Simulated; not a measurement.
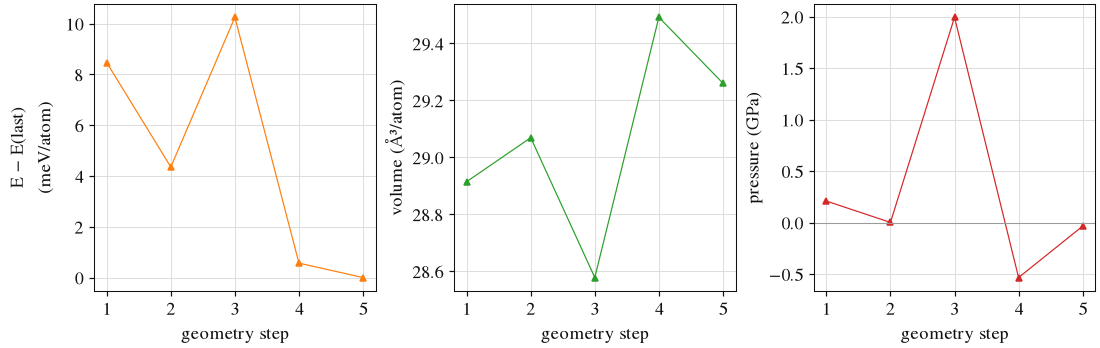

History of a geometry optimisation. The run: Te (P6/mmm, 3 atoms in the cell), by DFT r2SCAN, scalar-relativistic, plane waves, PAW; cutoff 500 eV, 6×6×6 k-mesh, Gaussian smearing of 0.1 eV. Atoms and cell relax. A closing SCF on a freshly chosen basis isn't drawn.

The optimisation met its thresholds at geometry 5, counting the start as the first. The energy fell by about 8.5 meV/atom from the first step to the last. Step 3 went uphill and was rejected by the line search. All forces vanish by symmetry, so only the cell moves. The volume grows from 28.91 to 29.26 Å³ per atom (+1.2 %), overshooting to 29.49 at step 4, as the pressure goes from 0.21 GPa to about 0 GPa.

Cost: the r2SCAN cell relaxation behind this (3 atoms in its input) took 47 s of wall time on one thread (processor not recorded). The program was a development build.
